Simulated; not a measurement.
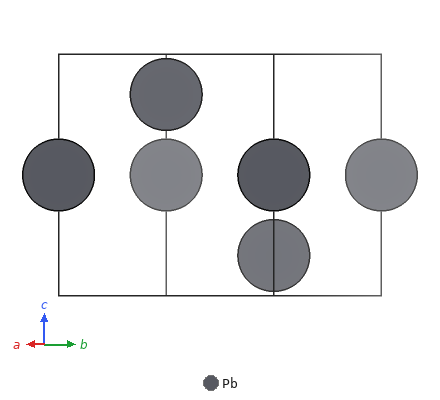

Pb (R-3m, No. 166): the geometry relaxed with the program, DFT PBEsol, scalar-relativistic, plane waves, PAW; the starting structure was generated, so it need not be a known form of this composition.

Space group R-3m:H (No. 166). a = 4.631 Å, b = 4.631 Å, c = 5.197 Å, α = 90.00°, β = 90.00°, γ = 120.00°
```json
{"atom": "Pb", "site": "3b", "symmetry": "-3m", "x": "0.0000", "y": "0.0000", "z": "0.5000"}
```

What will a Z-contrast image along [210] show? Simulated incoherent Z contrast: every atom adds Z^1.8 spread by a probe of 1.14 Å full width; channelling and multiple scattering are left out. The display is stretched by a gamma of 0.65; percentages refer to the linear signal. Shot noise was added.

Answer. The columns repeat on a rectangular net of 1.73 × 2.32 Å (plane group p2mm). All columns are alike (Pb). The shortest distance between visible columns is 1.73 Å in projection. Along the beam the structure repeats every 8.02 Å (by the cell; the image doesn't show it).

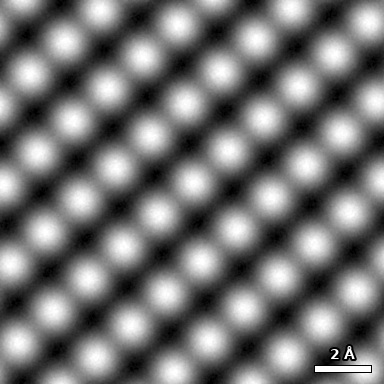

The simulated image.

Timing: the PBEsol cell relaxation behind this took 4.1 min of wall time on one thread (processor not recorded). The program was a development build.
